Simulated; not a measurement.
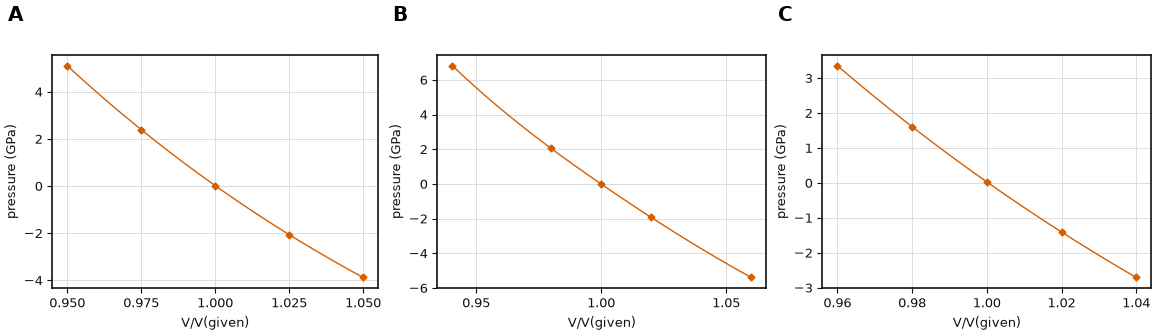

Each panel shows the pressure against V/V(given) for one of these solids: BeSe, F-43m (No. 216), 17.3 Å³/atom; H, Pm-3m (No. 221), 3.1 Å³/atom; Si, Fd-3m (No. 227), 20.5 Å³/atom.

Calculation: periodic Kohn-Sham DFT of a crystal at fixed atoms, scaled to the stated factor times the given cell; pressure positive in compression, energy less spherical unpolarised free atoms. Level: PBE.

Match the panels to the solids.

A is Si (pressure from −3.878 GPa to 5.105 GPa); B is H (pressure from −5.4 GPa to 6.8 GPa); C is BeSe (pressure from −2.705 GPa to 3.355 GPa).

Time and hardware: 15 timed runs behind this needed 0.68 to 22 s of wall time each (median 1.9 s), on one thread (processor not recorded). The program was a development build.
